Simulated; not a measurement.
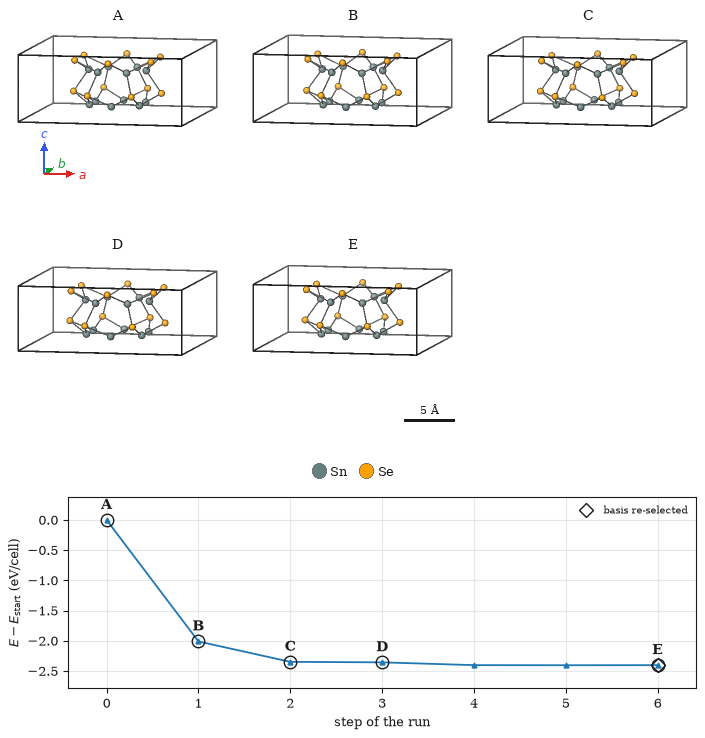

Frames of a relaxation of a wire of composition SnSe, marked on the history of the run. A ball-and-stick model of the cell of the calculation, with the vacuum cut short, seen slightly off an axis.

Case: (6,0) tube.

Method: DFT PBE, scalar-relativistic, plane waves, PAW.

The input:
```yaml
crystal:
  lattice:
    - [17.5, 0.0, 0.0]
    - [0.0, 17.8, 0.0]
    - [0.0, 0.0, 6.7797009239]
  atoms:
    - { symbol: Sn, position: [0.6691559718, 0.5, 0.6666666667] }
    - { symbol: Sn, position: [0.5845779859, 0.6440243794, 0.6666666667] }
    - { symbol: Sn, position: [0.6464933688, 0.5831525142, 0.1666666667] }
    - { symbol: Sn, position: [0.4154220141, 0.6440243794, 0.6666666667] }
    - { symbol: Sn, position: [0.5, 0.6663050285, 0.1666666667] }
    - { symbol: Sn, position: [0.3308440282, 0.5, 0.6666666667] }
    - { symbol: Sn, position: [0.3535066312, 0.5831525142, 0.1666666667] }
    - { symbol: Sn, position: [0.4154220141, 0.3559756206, 0.6666666667] }
    - { symbol: Sn, position: [0.3535066312, 0.4168474858, 0.1666666667] }
    - { symbol: Sn, position: [0.5845779859, 0.3559756206, 0.6666666667] }
    - { symbol: Sn, position: [0.5, 0.3336949715, 0.1666666667] }
    - { symbol: Sn, position: [0.6464933688, 0.4168474858, 0.1666666667] }
    - { symbol: Se, position: [0.7234573448, 0.6268387791, 0.8333333333] }
    - { symbol: Se, position: [0.7580263164, 0.5, 0.3333333333] }
    - { symbol: Se, position: [0.5, 0.7536775582, 0.8333333333] }
    - { symbol: Se, position: [0.6290131582, 0.7196912098, 0.3333333333] }
    - { symbol: Se, position: [0.2765426552, 0.6268387791, 0.8333333333] }
    - { symbol: Se, position: [0.3709868418, 0.7196912098, 0.3333333333] }
    - { symbol: Se, position: [0.2765426552, 0.3731612209, 0.8333333333] }
    - { symbol: Se, position: [0.2419736836, 0.5, 0.3333333333] }
    - { symbol: Se, position: [0.5, 0.2463224418, 0.8333333333] }
    - { symbol: Se, position: [0.3709868418, 0.2803087902, 0.3333333333] }
    - { symbol: Se, position: [0.7234573448, 0.3731612209, 0.8333333333] }
    - { symbol: Se, position: [0.6290131582, 0.2803087902, 0.3333333333] }
basis:
  ecutwfc: 420
kpoints:
  mp_grid: { grid: [1, 1, 7] }
hamiltonian:
  xc: pbe
scf:
  occupations: { method: gaussian, width: 0.05 }
output:
  forces: true
  stress: true
  eigenvalues: true
  populations: true
  write_density: true
  write_potential: true
  elf: true
  volumetric_format: npy
relax:
  adjacent_minimum: "off"
  f_tol: 0.02
  max_steps: 45
  cell: { fix: [a, b, alpha, beta, gamma], stress_tol: 0.03 }
```

Command:
```bash
dft run input.yaml --threads 4 --pin off --max-ram 11264MiB --backend cpu --events-out ev --progress --plain --runs-dir out
```

Question: Describe the path.

Answer: Over 5 accepted moves (6 points after the start) the energy falls by 2.402 eV per cell of the calculation. The largest force component goes from 1 to 0.0073 eV/Å. At 1 point the geometry stayed and the basis and grid were re-selected for the new cell (energy shift of 1.0 meV per cell of the calculation at most each time). The largest moves relative to the centre of the atoms, 0.35 Å, are those of Se14, Se15, Se20 and Se21. Largest moves by element: Se 0.35 Å, Sn 0.32 Å. Along the periodic axis the drawn cell goes c 6.780 → 6.717 Å (−0.9 %). Some distances before and after: Sn10–Se21 2.698 → 2.853 Å, Sn10–Se24 2.743 → 2.707 Å. Among the angles between lasting bonds that change: Sn1–Se13–Sn2 66.6° → 70.1°, Se13–Sn2–Se15 113.6° → 116.9°. Cost: 11 min on 4 threads of Intel(R) Xeon(R) Platinum 8488C (Sapphire Rapids), on a shared host, peak memory 6.9 GiB. Energy changes below include the shifts from bases selected anew. From step 0 to 1: Se atoms move most (0.19 Å), energy −2.010 eV per cell of the calculation. From step 1 to 2: Sn atoms move most (0.18 Å), energy −0.337 eV per cell of the calculation. From step 2 to 3: Se atoms move most (0.06 Å), energy −8.4 meV per cell of the calculation. From step 3 to 6: Se atoms move most (0.04 Å), energy −46.6 meV per cell of the calculation.

```
step  E − E(0), meV/atom  largest force component, eV/Å                      note
   0                0.00                         1.0412                          
   1              -83.76                         0.3885                          
   2              -97.81                         0.2092                          
   3              -98.16                         0.0973                          
   4             -100.08                         0.0180                          
   5             -100.14                         0.0074                          
   6             -100.10                         0.0073  same geometry, new basis
```
